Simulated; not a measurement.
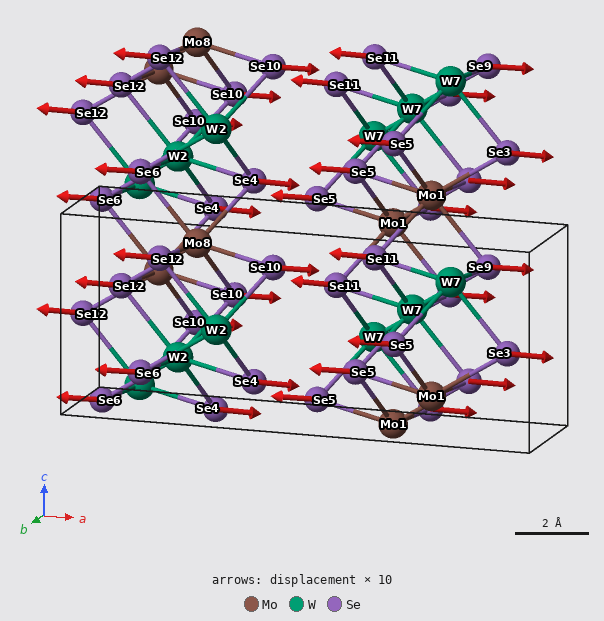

This is a relaxation of a crystal of MoWSe$_{4}$ (built on the 2H bulk host type). The starting structure is drawn; red arrows show the displacements (the part carried along by the change of the cell is left out), magnified 10 times.

Style: ball-and-stick. Shown: the cell of the calculation, repeated 1 × 2 × 2 with one cell outlined, from a free direction.

These are results of DFT, PBE-D3(BJ), plane waves, PAW, not measurements. Set-up: plane-wave cutoff 420 eV; k-point mesh 2 × 8 × 4; occupations fermi dirac; smearing width 0.02 eV; no spin polarisation; cell and atoms relaxed; force threshold 0.005 eV/Å.

Which element moves most?

Selenium: up to 0.14 Å, against 0.01 Å for molybdenum.

What happened in the run?

After 4 accepted moves (5 points after the start) the energy has fallen by 0.253 eV per cell of the calculation. The largest force component goes from 0.75 to 0.0024 eV/Å. The pressure goes from 2.10 to 0.00 GPa. The SCF was repeated once at an unchanged geometry on a basis and grid sized afresh for the cell, which shifted the energy by 2.4 meV per cell of the calculation at most. The largest moves relative to the cell, 0.14 Å, are those of Se3, Se5, Se10 and Se12. Se5 goes along −a. By element the largest moves are Se 0.14 Å, Mo 0.01 Å, W 0.01 Å. The volume changes by −6.4 %, with a 13.587 → 12.759 Å (−6.1 %), b 3.284 → 3.279 Å (−0.2 %), c 5.688 → 5.680 Å (−0.1 %). Near-neighbour distances that change, for instance: Mo1–Se11 2.509 → 2.532 Å, Se3–W7 2.509 → 2.528 Å. The space group stays Pmma (No. 51).

Run time: the PBE-D3(BJ) relaxation behind this (12 atoms in its input) took 14 s of wall time on one NVIDIA H100 GPU, with 2 threads of AMD EPYC 7R13 (Zen 3). The machine was shared, and the program was a development build.
